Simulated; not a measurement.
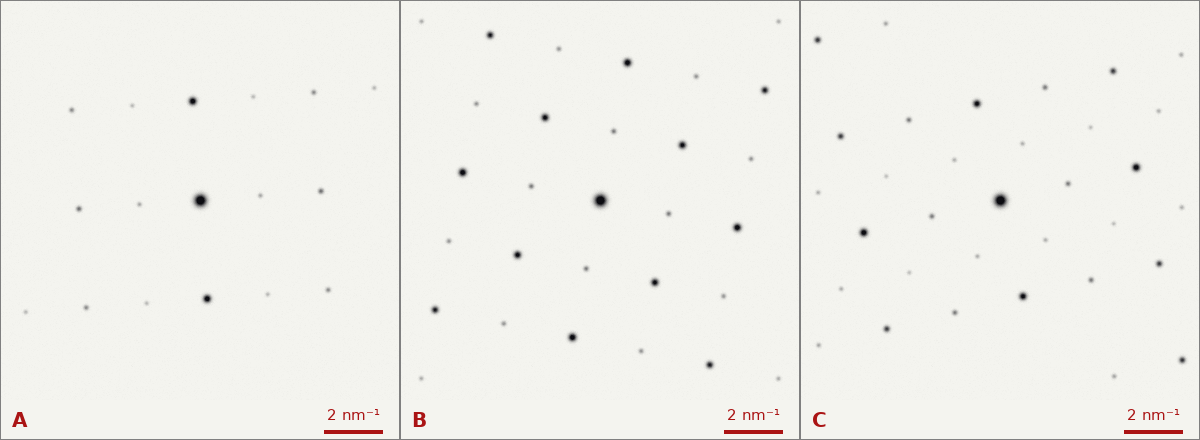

Kinematic zone-axis patterns, calculated for 200 keV electrons with B = 0.5 Å².

All three come from Sr2YTaO6, space group Fm-3m (No. 225), a = 8.16 Å. Structure: the geometry relaxed (final pressure about 15 GPa) with the program, DFT, PAW plane waves, pbe; the starting structure was generated, so it need not be a known form of this composition.

Question: Assign the zone axes [001], [110], [211] to A, B and C.

Answer: A is [211]: rectangular net of -1 1 1 (weak) at d = 4.71 Å and 0 -2 2 at d = 2.88 Å, at 90.0°. B is [001]: square net of 2 0 0 at d = 4.08 Å and 0 2 0 at d = 4.08 Å, at 90.0°. C is [110]: centred rectangular net of -1 1 -1 (weak) at d = 4.71 Å and -1 1 1 (weak) at d = 4.71 Å, at 70.5°.

The run behind this (10 atoms in its input) took 60 s on 2 threads of Intel Xeon Platinum 8375C (Ice Lake), with a peak memory of 0.57 GiB. The host was shared with other jobs. The program was a development build.
